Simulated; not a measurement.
**Run report: SnS2, band-structure calculation (part 2 of 2)**

The same run, continued: SnS2 (3 atoms in the cell); DFT, HSE06, plane waves, PAW, no spin polarisation; cutoff 420 eV, 6×6×6 k-mesh, fixed occupations. The structure was built on a prototype by a generator. The geometry comes from this level: r2scan-rvv10.

Geometry of the input (Å; fractional positions):
```
1.7895  1.0332  6.0811
-1.7895  1.0332  6.0811
0.0000  -2.0664  6.0811
Sn 0.0000  0.0000  0.0000
S  0.4211  0.4211  0.4211
S  0.2455  0.2455  0.2455
```

```
hybrid outer 2: dexx = +3.220e-7 eV, tail = 1.78e-8 eV, Δε = 3.31e-3 eV (about 1.31e-4 eV left of the loop's levels), ΔF = 4.20e-3 eV/Å (tail 6.96e-4)
NSCF: frozen V_eff on 10 k-points
hybrid SCF converged: 2 outer / 12 inner (+4 warm-up), last move |dexx| = 3.22e-7 eV, tail = 1.78e-8 eV
Stability not checked: this state was not tested for a lower state beside it, because the functional holds exact exchange (a hybrid, or Hartree-Fock), whose exchange loop this test does not read (fock_operator; see scf.lower_state_search)
Free energy (F): -7833.687403 eV
Frozen-core exchange: fock
Harris-Foulkes:  -7833.687403 eV  (|F-HF|=5.55e-9)
Internal energy: -7833.687403 eV  (E = F + TS)
E sigma→0 (E₀):  -7833.687403 eV
Fermi energy:    6.619256 eV
--- Per-component energies (eV) ---
  E_band       = -157.539047
  E_kinetic    = 398.684779
  E_local      = -1551.258937  (includes V_loc(G=0)·N_el)
  E_nonlocal   = 25.955196
  E_hartree    = 827.283149
  E_xc         = -454.366953
  E_vxc        = -215.132187  (∫ρ·V_xc dr)
  E_exx        = -58.846887  (= α·E_x^exact, valence–valence)
  E_paw        = -5409.915311  (= ΣΔE_a)
  E_vpaw       = -352.660132  (= ΣTr[D̂ρ^β])
  E_aug_tail   = 0.000003  (compensation charges beyond the density's cutoff)
  E_ewald      = -1611.294618
  E_core_change = 0.072176  (= ΣΔE_core)
  E_smearing   = -0.000000  (= −TS)
  E_closure    = -0.000001  (closes the sum)
  Σ components = -7833.687403   (vs F -7833.687403, Δ=0.00e0)
--- Forces (eV/Å), atoms counted from 1 ---
  atom   1  Sn     0.00000000     0.00000000    -0.00060514
  atom   2  S      0.00000000     0.00000000    -0.32436004
  atom   3  S      0.00000000    -0.00000000     0.32495499
  max |Σ_I F_I| component: 1.02e-5 eV/Å
--- Stress (GPa, compression-positive) ---
       -0.201875       0.000000       0.000000
        0.000000      -0.201875       0.000000
        0.000000       0.000000      -0.588995
  P = ⅓ Tr σ = -0.3309 GPa (-3.309 kbar)
--- Band table (eV; the first three rows and the last of 32) ---
  k-point 0: bands = ["-17.0272", "-17.0272", "-16.9251", "-16.9251", "-16.9210", "-9.0359", "-6.8872", "-0.6389", "5.6292", "5.6292", "5.9214", "6.3323", "6.3323", "7.9608", "12.4730", "12.5971", "12.5971"]
  k-point 1: bands = ["-17.0353", "-17.0042", "-16.9473", "-16.9293", "-16.9070", "-8.6869", "-6.6459", "-0.4285", "3.5124", "4.6740", "5.1304", "6.1042", "6.4306", "9.1693", "11.5155", "13.1871", "13.2524"]
  k-point 2: bands = ["-17.0541", "-16.9907", "-16.9577", "-16.9378", "-16.8773", "-7.7899", "-6.0984", "-0.7166", "1.8402", "2.8902", "4.3387", "5.6947", "6.3618", "8.5777", "10.3801", "12.7517", "13.7222"]
  k-point 31: bands = ["-17.0272", "-17.0272", "-16.9251", "-16.9251", "-16.9208", "-8.8140", "-7.3571", "0.6263", "3.7111", "5.4876", "5.4876", "6.5307", "6.5307", "9.1222", "12.1344", "12.5015", "12.5015"]
```

### File bands.tsv
```
# k_distance	band_0	band_1	band_2	band_3	band_4	band_5	band_6	band_7	band_8	band_9	band_10	band_11	band_12	band_13	band_14	band_15	band_16
# fermi_ev = 6.619256
# lock_threshold_ev = 1e-6
# [0, 0, 0] at k_distance = 0.000000
# [-0.5, -0.5, -0.5] at k_distance = 0.516612
# [-0.5, -0.1859108959, -0.8140891041] at k_distance = 1.619398
# [-0.1859108959, 0.1859108959, -0.5] at k_distance = 1.983146
# [0, 0, -0.5] at k_distance = 2.635890
# [0, 0.3429554479, -0.3429554479] at k_distance = 3.262785
# [-0.3429554479, 0, -0.6570445521] at k_distance = 3.612128
# [-0.5, 0, -0.5] at k_distance = 4.163521
# [0, 0.182292, -0.182292] at k_distance = 4.820754
# [0.205729, 0.205729, -0.325521] at k_distance = 5.434279
# levels_relative_to = fermi_ev
# free_energy_ev = -7833.687403
# largest_residual_norms_ev = 1.412e-4 1.473e-4 1.275e-4 1.347e-4 1.396e-4 1.741e-4 1.915e-4 4.063e-4 7.733e-4 7.550e-4 7.259e-4 1.275e-3 1.198e-3 1.095e-3 1.149e-3 1.499e-3 1.242e-3
0.000000	-23.646444	-23.646444	-23.544362	-23.544362	-23.540235	-15.655163	-13.506486	-7.258144	-0.990080	-0.990080	-0.697892	-0.286917	-0.286917	1.341536	5.853794	5.977857	5.977857
0.516612	-23.646464	-23.646464	-23.544380	-23.544380	-23.540034	-15.433235	-13.976326	-5.992911	-2.908151	-1.131687	-1.131687	-0.088567	-0.088567	2.502968	5.515169	5.882259	5.882259
1.619398	-23.634632	-23.620541	-23.589118	-23.583944	-23.482496	-13.407246	-12.344462	-7.912749	-5.283872	-4.279970	-3.737420	-2.536239	-0.631948	2.378118	3.597528	7.761495	8.301518
1.983146	-23.634632	-23.620541	-23.589118	-23.583944	-23.482496	-13.407246	-12.344462	-7.912749	-5.283872	-4.279970	-3.737420	-2.536239	-0.631948	2.378118	3.597528	7.761495	8.301518
2.635890	-23.683437	-23.631093	-23.561256	-23.553470	-23.481376	-13.765487	-12.402338	-8.253188	-4.900512	-4.169092	-2.613295	-1.108754	-0.570185	1.396323	3.209677	5.649323	7.134731
3.262785	-23.633315	-23.620383	-23.589974	-23.584546	-23.482481	-13.402756	-12.325200	-7.907259	-5.306692	-4.353024	-3.680987	-2.624570	-0.575734	2.349719	3.697891	7.552813	8.383471
3.612128	-23.633315	-23.620383	-23.589974	-23.584546	-23.482481	-13.402756	-12.325200	-7.907259	-5.306692	-4.353024	-3.680987	-2.624570	-0.575734	2.349719	3.697891	7.552813	8.383471
4.163521	-23.683431	-23.631283	-23.561216	-23.553464	-23.481294	-13.654180	-12.579046	-8.194884	-4.936158	-3.916727	-2.826346	-1.156184	-0.694443	1.823657	3.671541	5.649006	6.301130
4.820754	-23.658125	-23.601774	-23.594865	-23.560948	-23.498896	-14.520932	-12.742576	-7.073845	-4.564037	-3.556445	-3.110257	-1.308900	0.005285	2.981295	4.782050	5.755247	7.079904
5.434279	-23.683037	-23.630354	-23.561078	-23.554371	-23.481920	-13.741466	-12.500187	-8.222707	-4.648562	-4.242989	-2.682115	-0.956212	-0.697488	1.281817	3.426876	5.642573	6.830979
```

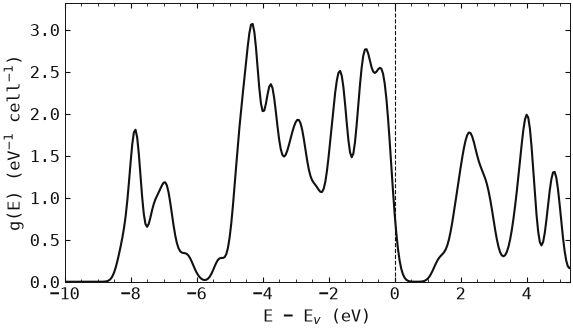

Fig. 1: Density of states (the curve is built from the levels of the k mesh with Gaussians 0.4 eV wide, which also blur the band edges), with energies from the valence-band top. There is a gap of 1.30 eV on the k-point mesh. Small ripples come from the finite k-point mesh.

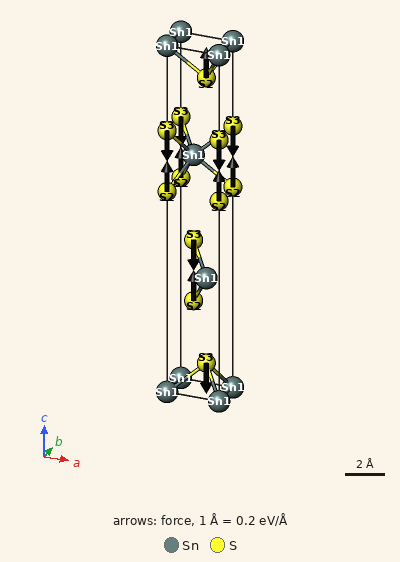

Fig. 2: Forces on the atoms as black arrows (ball-and-stick view of the cell 3 times as large as that of the calculation, set on its symmetry axes, seen slightly off an axis; atoms are numbered from 1 in the order of the input). The largest act on S2, S3 (0.32 eV/Å). The geometry is not a stationary point of this energy.

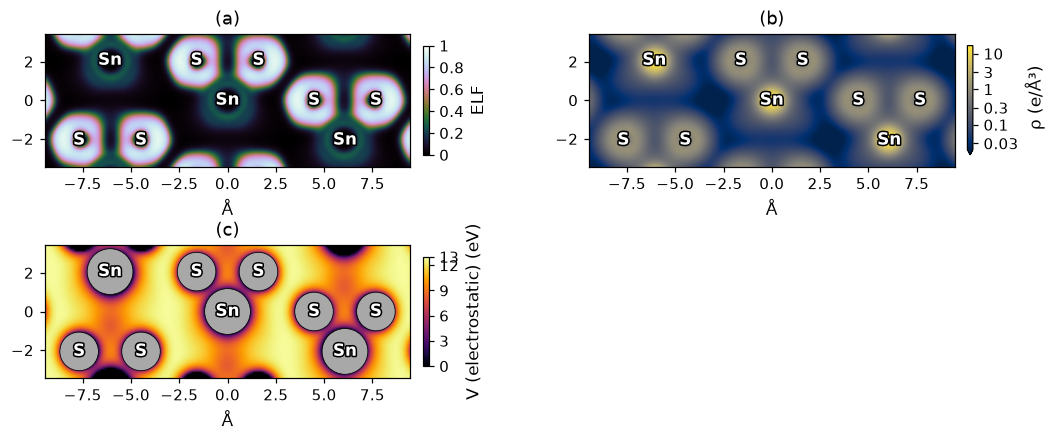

Fig. 3: (a) ELF; (b) valence electron density; (c) electrostatic potential energy of an electron on the (110) plane of the conventional cell. Grey discs, where drawn, cover atomic cores. Atoms in the plane: Sn and S. Sn–S (2.61 Å): ρ at the midpoint is about 0.43 e/Å³; the ELF is about 0.60 at the midpoint. Away from the nuclei the density in this plane falls to 0.01 e/Å³ at its lowest. Outside the cores the potential energy rises away from the atoms and is highest about 2.5 Å from the nearest atoms; outside the discs it spans about 12 eV, and its zero is arbitrary. The fields are those of the smooth PAW valence density.

### Key numbers

```json
{"quantity": "outcome", "value": "converged"}
{"quantity": "space group (tolerance 0.01 Å)", "value": "R3m (160)"}
{"quantity": "electrons treated", "value": "26"}
{"quantity": "free energy", "value": "−7833.6874 eV"}
{"quantity": "Fermi energy", "value": "6.619 eV"}
{"quantity": "gap on the k-point mesh", "value": "1.30 eV"}
{"quantity": "pressure", "value": "−0.33 GPa"}
{"quantity": "largest force (length of the vector)", "value": "0.325 eV/Å"}
{"quantity": "wall time", "value": "3.1 min (CPU time 6 min)"}
{"quantity": "peak memory", "value": "1.8 GiB"}
```

### Remarks

The program warns: the exchange loop's threshold is looser than advised for the stress; the SCF threshold is looser than advised for the printed stress.

Hardware used: 2 threads of Arm Neoverse V2. The host was shared, and the program was a development build.
